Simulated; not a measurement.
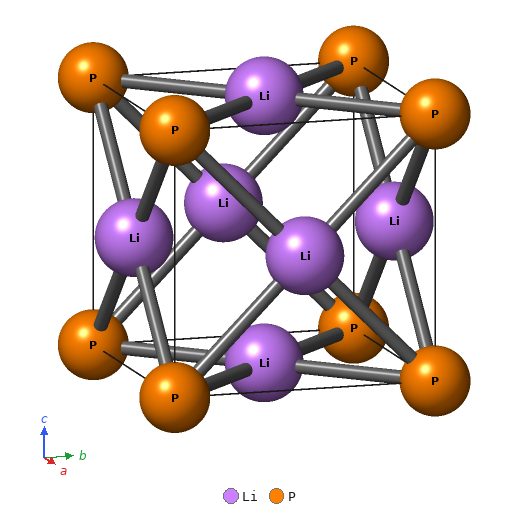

The image is a ball-and-stick drawing of a crystal, viewed slightly off an axis. Atoms at the boundary of the conventional unit cell (the box) are drawn once for each face, edge or corner they touch. Cell: a = 3.83 Å, b = 3.83 Å, c = 3.83 Å, α = 90.00°, β = 90.00°, γ = 90.00°.

Starting structure: a structure type filled with these elements by a generator (whether the compound takes this form wasn't checked). Earlier steps of the study may have refined or changed the cell and positions. The program was used for an electronic-structure calculation on it.

Notes on the structure:

The structure is one of Li3P. The symmetry is that of Pm-3m (No. 221), on a primitive cubic lattice. Its structure type: Cu₃Au (L1₂) type. There are 4 atoms in the cell: 3 Li, 1 P. About every Li there are four P in a square planar arrangement at about 2.7 Å. Each P has twelve Li in a cuboctahedral arrangement at about 2.7 Å. The bonds build a three-dimensional framework.

Results below were computed with DFT PBE, scalar-relativistic, plane waves, PAW; the settings were a cutoff energy of 420 eV, k-point mesh 12×12×12, Gaussian smearing of 0.1 eV, no spin polarisation.

Metal or not?

No gap: in this calculation bands cross the Fermi level.

State the Bader charges by element.

Li +0.82 e; P -2.37 e.

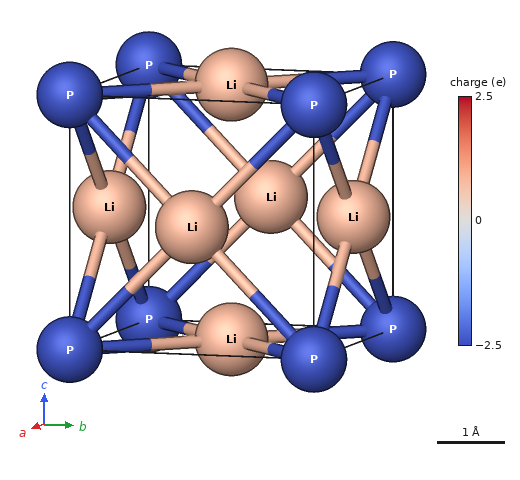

The atoms coloured by those charges. The run's cell of 4 atoms is drawn.

Are forces and stress small enough to call this relaxed?

Yes. All forces vanish to within 0.01 eV/Å. The pressure is 0.0 GPa, close to zero.

Time and hardware: the PBE single point behind this (4 atoms in its input) needed 31 s of wall time on one thread of Arm Neoverse V1, with a peak memory of 0.4 GiB. Command: `dft run input.yaml --threads 1 --pin off --max-ram 2048MiB --backend cpu --events-out ev --progress --plain --runs-dir out`. The host was shared, so the time is rough. The program was a development build.
